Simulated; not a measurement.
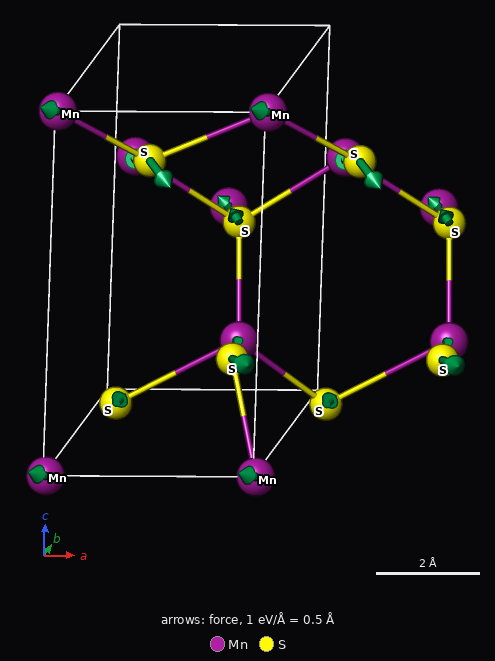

Starting geometry of solid MnS (a generated structure, set up in P1) with the computed forces as green arrows. The picture is a ball-and-stick view of the cell of the calculation, reduced to other axes, repeated 2 × 1 × 1 with one cell outlined, seen slightly off an axis. Lengths and directions refer to the drawn axes.

The start is a distorted structure.

Computed with an electronic-structure code, DFT, PAW plane waves, r2SCAN. (plane-wave cutoff 500 eV; k-point mesh 3 × 3 × 5; occupations fermi dirac; smearing width 0.1068 eV; mesh shifted by (0.5, 0.5, 0.5); collinear spin; cell and atoms relaxed; at most 40 steps)

Question: What follows when this structure is relaxed?

Answer: It isn't relaxed: the largest force vector, on an S atom, is 2.92 eV/Å. The final displacements follow the starting forces only in part (cosine between the two patterns 0.69). An S atom moves most relative to the cell: 0.41 Å roughly along [3 −1 1]. By element the largest moves are S 0.41 Å, Mn 0.23 Å. The volume changes by −11.0 %, with a 4.112 → 3.969 Å (−3.5 %), b 7.016 → 6.713 Å (−4.3 %), c 7.114 → 6.879 Å (−3.3 %), α 79.2° → 80.2°, β 88.7° → 90.0°, γ 74.0° → 72.9°. Near-neighbour distances that change, for instance: Mn–S 3.199 → 2.425 Å, Mn–S 2.812 → 2.425 Å, Mn–S 2.759 → 2.425 Å, Mn–S 2.117 → 2.364 Å. New near contacts form: Mn–S (3.20 → 2.43 Å). Among the angles between lasting bonds that change: S–Mn–S 94.4° → 109.9°, Mn–S–Mn 122.8° → 109.0°, Mn–S–Mn 98.7° → 109.9°. The space group (tolerance 0.01 Å) goes from P1 (No. 1) to R3m (No. 160). After 7 accepted moves (9 points after the start) the energy has fallen by 205 meV per atom. Largest force component: 1.9 eV/Å at the start, 0.0024 eV/Å at the end. Pressure: −2.81 GPa at the start and −0.02 GPa at the end. The line search rejected the trial step at point 6 of the run, counted from 0. At 1 point the geometry stayed and the basis and grid were re-selected for the new cell (energy shift of 0.8 meV per atom at most each time). The program noted that the starting moments weren't kept. The run took 8 min on 2 threads of Intel(R) Xeon(R) 6975P-C (Granite Rapids) (shared host), peak memory 1.2 GiB.
